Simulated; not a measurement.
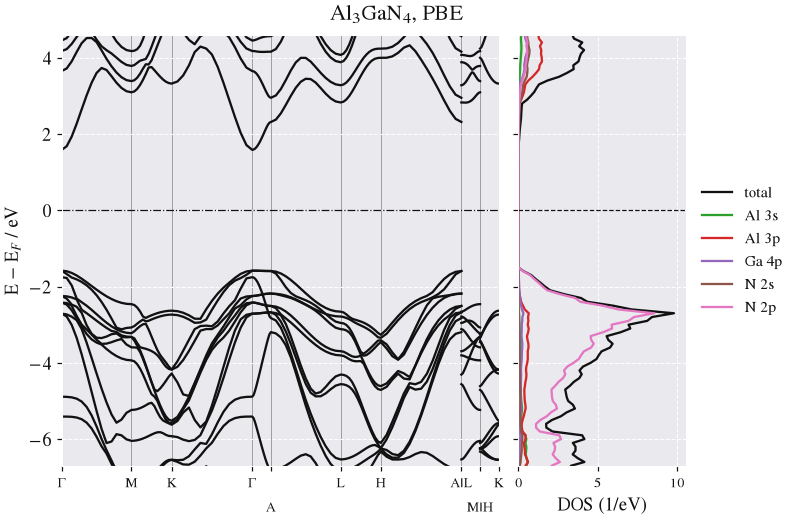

Band structure and density of states. Energies are counted from the Fermi level. The partial curves are projected on Löwdin-orthogonalised atomic shells.

### What lattice type does the k path imply?

A hexagonal (primitive) lattice: the path Γ–M–K–Γ–A–L–H–A|L–M|H–K runs through the special points of its Brillouin zone.

Calculation on Al₃GaN₄, space group P3m1 (No. 156), 8 atoms in the cell; a = 3.15 Å, b = 3.15 Å, c = 10.16 Å, α = 90.00°, β = 90.00°, γ = 120.00°.

DFT PBE, scalar-relativistic, plane waves, PAW, no spin polarisation, 12×12×4 k mesh, 420 eV cutoff, Gaussian smearing of 0.02 eV.

### Metal, semiconductor or insulator, and what is the gap?

A wide-gap semiconductor or insulator. The gap along this path is 3.17 eV and direct: both edges lie at Γ.

### How much do the top valence band and the lowest conduction band disperse along the path?

The top valence band spans 1.7 eV and the lowest conduction band 2.7 eV.

The structure is an invented one, so it need not be a known or stable phase.

The PBE single point behind this (8 atoms in its input) took 46 s (wall time) on 4 threads of Arm Neoverse V2, with a peak memory of 0.71 GiB. Launch command: `dft run input.yaml --threads 4 --pin off --max-ram 8192MiB --backend cpu --events-out ev --progress --plain --runs-dir out`. The host was shared, and the program was a development build.
